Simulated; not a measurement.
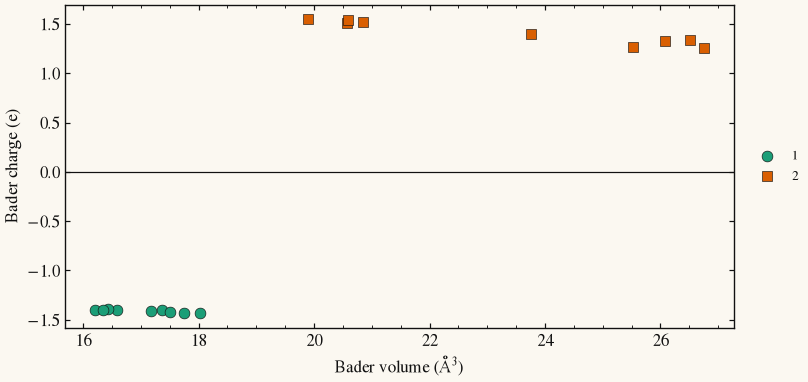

Bader charges of the atoms (positive: electrons lost), against the volumes of their basins.

The material is EuO (amorphous cell), 18 atoms in the cell.

Method: DFT PBE, scalar-relativistic, plane waves, PAW, spin-polarised, 2×2×2 k mesh, Gaussian smearing of 0.05 eV.

Which number is which element?

Answer. 1 is O; 2 is Eu. The Bader charges are Eu from +1.26 to +1.55 e and O −1.41 e.

The run may have settled in a state above the lowest, so this need not be the ground state. The atoms aren't at rest in this cell (largest force 0.3 eV/Å), so the relaxed material can differ. Spin-orbit coupling is left out, which matters for Eu.

Cost: the PBE single point behind this (18 atoms in its input) took 48 s on 8 threads of Arm Neoverse V2, with a peak memory of 2.9 GiB. The host was shared, and the program was a development build.
